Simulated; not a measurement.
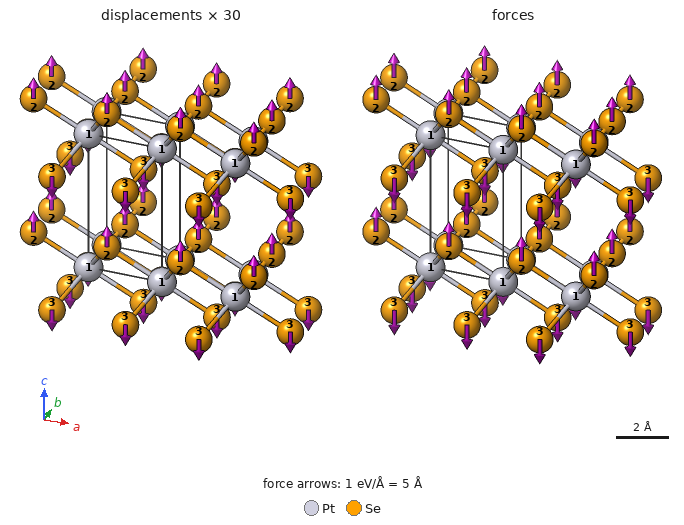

Left: solid PtSe2 (built on the 1T (CdI2) bulk type), with purple arrows for the displacements applied to it (without the part that the change of the cell carries along). Right: the displaced structure with the computed forces. Besides, all lengths are scaled by −1.0 % (volume −3.0 %). Style: ball-and-stick. Shown: the cell of the calculation, repeated 2 × 1 × 1 with one cell outlined, slightly off an axis.

Computed with DFT, PBE, plane waves, PAW. Settings: plane-wave cutoff 420 eV; k-point mesh 12 × 12 × 6; occupations fermi dirac; smearing width 0.02 eV; no spin polarisation.

Question: How do the forces relate to the distortion?

Answer: The Se atoms are displaced by 0.03 Å relative to the cell: Se3 0.03 Å along −c. No relaxation follows. It costs 15.6 meV per atom. The pressure goes from 3.8 to 6.0 GPa. The principal stresses (compression positive) are 3.6 GPa along c and 7.2 GPa across it. The largest forces, 0.2 eV/Å, act on Se2 and Se3; on Se2 it points along +c. Some distances before and after: Pt–Se 2.514 → 2.504 Å. The space group stays P-3m1 (No. 164). The forces point along the displacements (cosine 1.00).

Limits of the set-up: without a dispersion correction the spacing of layers or molecules that only dispersion holds together is unreliable.

Cost: of two timed runs behind this (PBE single point; inputs of 3 atoms), the shorter took 3.5 s of wall time and the longer 3.9 s, on 2 threads of AMD EPYC 7R13 (Zen 3). Launch command: `dft run input.yaml --threads 2 --pin off --max-ram 29491MiB --backend cpu --events-out ev --progress --plain --runs-dir out`. The hosts were shared, and the program was a development build.
